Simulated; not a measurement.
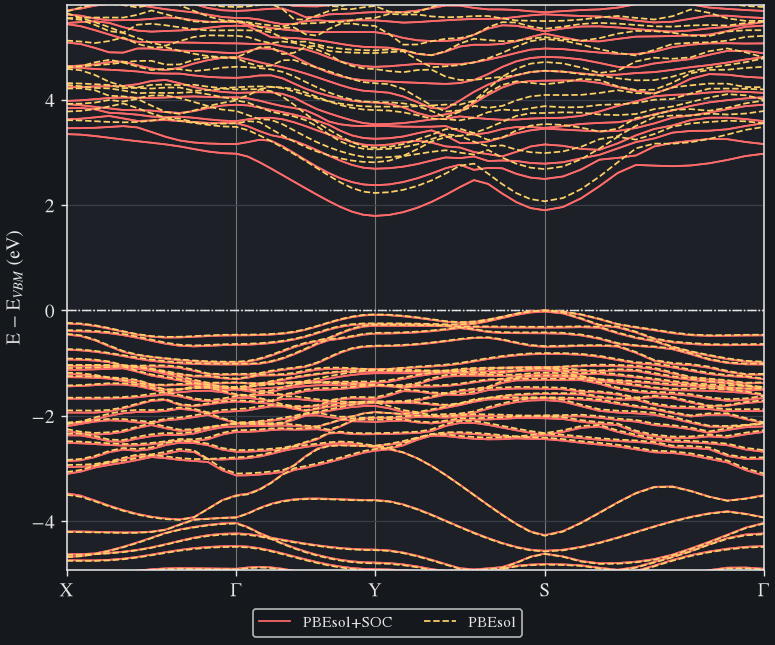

Band structures of a (211) slab cut from TlCl (Pm-3m), ended by TlCl planes, 14 atoms in the cell, by two methods on the same cell. Each is counted from its own valence-band top.

What changes from one method to the other?

Answer. PBEsol+SOC gives a gap of 1.79 eV along the path and PBEsol gives a gap of 2.07 eV along the path.

Settings. PBEsol+SOC: DFT PBEsol, spin-orbit coupling, plane waves, PAW, 5×4×1 k mesh, 420 eV cutoff. PBEsol: DFT PBEsol, scalar-relativistic, plane waves, PAW, no spin polarisation, 5×4×1 k mesh, 420 eV cutoff, Gaussian smearing of 0.05 eV.

Of two timed runs behind this (inputs of 14 atoms), the shorter needed 3.9 min of wall time and the longer 34 min, on 4 threads of Arm Neoverse V1. The hosts were shared with other jobs. The program was a development build.
